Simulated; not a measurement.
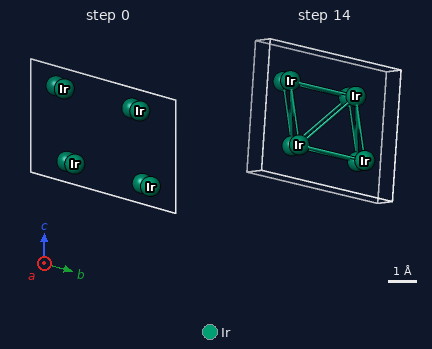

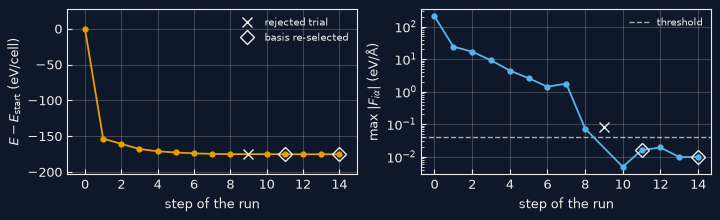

First and last geometry of a relaxation of crystalline Ir (built on the O_12 type) (coarse preliminary run), with the history of the run. Style: ball-and-stick. Shown: the cell of the calculation, along the a axis.

Case: O type (C2/m, No. 12).

The calculation used DFT PBE, scalar-relativistic, plane waves, PAW. Settings: plane-wave cutoff 420 eV; k-point mesh 4 × 4 × 4; occupations gaussian; smearing width 0.1 eV; no spin polarisation; cell and atoms relaxed; force threshold 0.04 eV/Å; at most 70 steps.

Read the history and describe the run.

Answer. It converged. The largest moves relative to the cell, 0.62 Å, are those of Ir atoms. Cell: a = b 5.832 → 5.409 Å (−7.3 %), c 4.435 → 5.021 Å (+13.2 %), α 111.2° → 105.4°, β 111.2° → 105.4°, γ 70.5° → 59.9°. Volume −5.1 %. Some distances before and after: Ir–Ir 1.431 → 2.538 Å, Ir–Ir 3.593 → 2.701 Å, Ir–Ir 3.452 → 2.701 Å, Ir–Ir 3.213 → 2.725 Å. New near contacts form: Ir–Ir (3.45 → 2.70 Å), Ir–Ir (3.59 → 2.70 Å). Among the angles between lasting bonds that change: Ir–Ir–Ir 84.3° → 59.9°, Ir–Ir–Ir 96.1° → 120.1°. The space group, which depends on the tolerance, stays C2/m (No. 12). After 11 accepted moves (14 points after the start) the energy has fallen by 175.180 eV per cell of the calculation. The largest force component goes from 210 to 0.0099 eV/Å. Pressure: 513.93 GPa at the start and −0.04 GPa at the end. The line search rejected the trial step at point 9 of the run, counted from 0. The SCF was repeated twice at an unchanged geometry on a basis and grid sized afresh for the cell, which shifted the energy by 0.139 eV per cell of the calculation at most. The run took roughly 2 core-minutes on a shared host.
